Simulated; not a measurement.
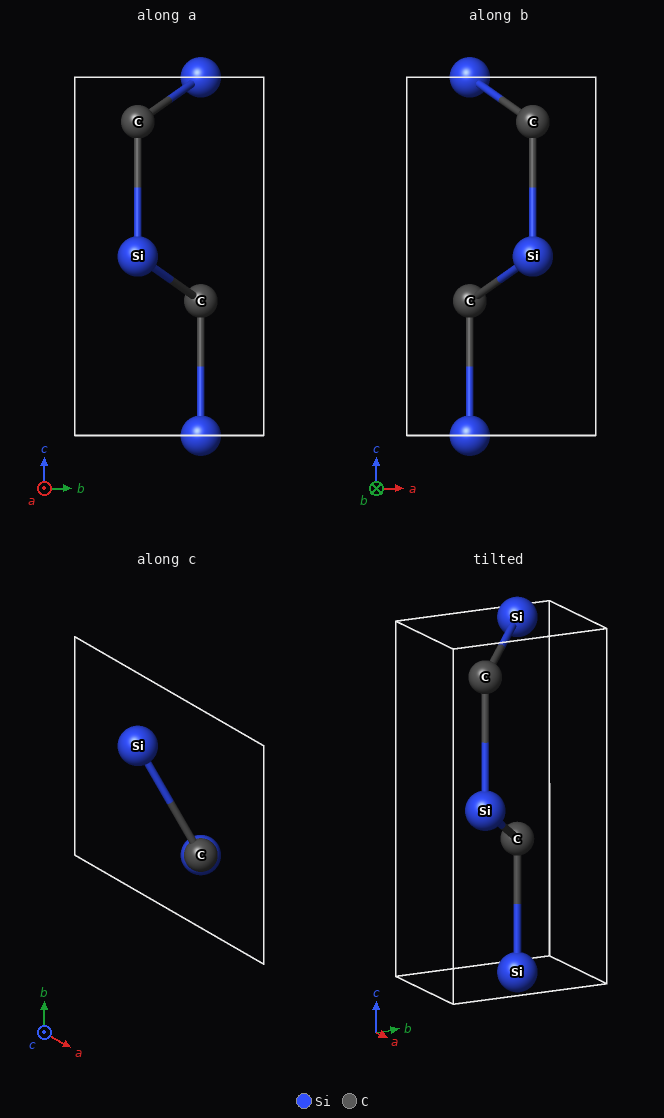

Ball-and-stick drawing of the structure, looking along the a axis, along the b axis, along the c axis and slightly off an axis. The edges of the conventional unit cell are marked.

Lattice parameters: a = 3.0919 Å, b = 3.0919 Å, c = 5.0743 Å, α = 90.000°, β = 90.000°, γ = 120.000°.

Set out the cell and atoms as a CIF in P1 with every atom of the cell.

```cif
data_structure
_symmetry_space_group_name_H-M 'P 1'
_symmetry_Int_Tables_number 1
_cell_length_a 3.0919
_cell_length_b 3.0919
_cell_length_c 5.0743
_cell_angle_alpha 90.000
_cell_angle_beta 90.000
_cell_angle_gamma 120.000
_cell_volume 42.01
loop_
_atom_site_label
_atom_site_type_symbol
_atom_site_fract_x
_atom_site_fract_y
_atom_site_fract_z
_atom_site_occupancy
Si1 Si 0.3333 0.6667 0.9996 1
C1 C 0.3333 0.6667 0.3754 1
Si2 Si 0.6667 0.3333 0.4996 1
C2 C 0.6667 0.3333 0.8754 1
```

Starting structure: a structure type filled with these elements by a generator (whether the compound takes this form wasn't checked). What is shown is the relaxed result from the program, DFT PBE, scalar-relativistic, plane waves, PAW.

A run of the PBE cell relaxation behind this (4 atoms in its input) needed 28 s on one thread of Arm Neoverse V2, with a peak memory of 0.34 GiB. The command was `dft run input.yaml --threads 1 --pin off --max-ram 2560MiB --backend cpu --events-out ev --progress --plain --runs-dir out`. The host was shared with other jobs. The program was a development build.
